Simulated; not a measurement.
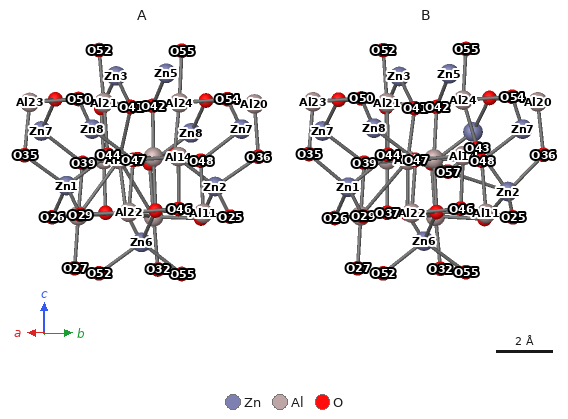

Two geometries of a defect cell of composition Zn8Al16O33, drawn at one scale. One is the start of a relaxation, the other its converged end. The picture is a ball-and-stick view of the atoms within 5.0 Å of the atom that moves most (axes of the cell of the calculation (origin shifted)), seen from a free direction.

All numbers below come from DFT, PBEsol, PAW, plane waves. (plane-wave cutoff 420 eV; k-point mesh 1 × 1 × 1; mesh shifted by (0.25, 0.25, 0.25); no spin polarisation; atoms relaxed in a fixed cell; force threshold 0.03 eV/Å; at most 80 steps)

> Which of the two is the end point?

Structure B is the relaxed one. The largest move is that of an O atom, 1.05 Å along [−1 2 −1]. Largest moves by element: O 1.05 Å, Al 0.99 Å, Zn 0.38 Å. The cell doesn't change. Some distances before and after: Al–Al 1.812 → 2.823 Å, O–O 1.360 → 2.359 Å, Al–O 2.834 → 1.943 Å, Al–O 1.955 → 2.670 Å. New near contacts form: Al–O (2.83 → 1.94 Å). Near contacts open: Al–Al (1.81 → 2.82 Å). Among the angles between lasting bonds that change: Al–O–Al 177.9° → 105.8°, O–Al–O 144.4° → 84.9°, O–Al–O 107.8° → 163.9°. Over 11 accepted moves (14 points after the start) the energy falls by 24.107 eV per cell of the calculation. The largest force component goes from 25 to 0.02 eV/Å. The line search rejected the trial steps at points 11, 13 of the run, counted from 0. 1 step only repeated the SCF at the same geometry.

Limits of the set-up: the periodic images lie only 8.1 Å apart, so the values are limited by the cell's size.

Run time: a run of the PBEsol relaxation behind this (57 atoms in its input) took 50 s of wall time on 8 threads of Intel Xeon Platinum 8375C. The command was `dft run in.yaml --threads 8 --pin off --max-ram 13300MiB --runs-dir r --events-out ev --progress --plain`. The host was shared, and the program was a development build.
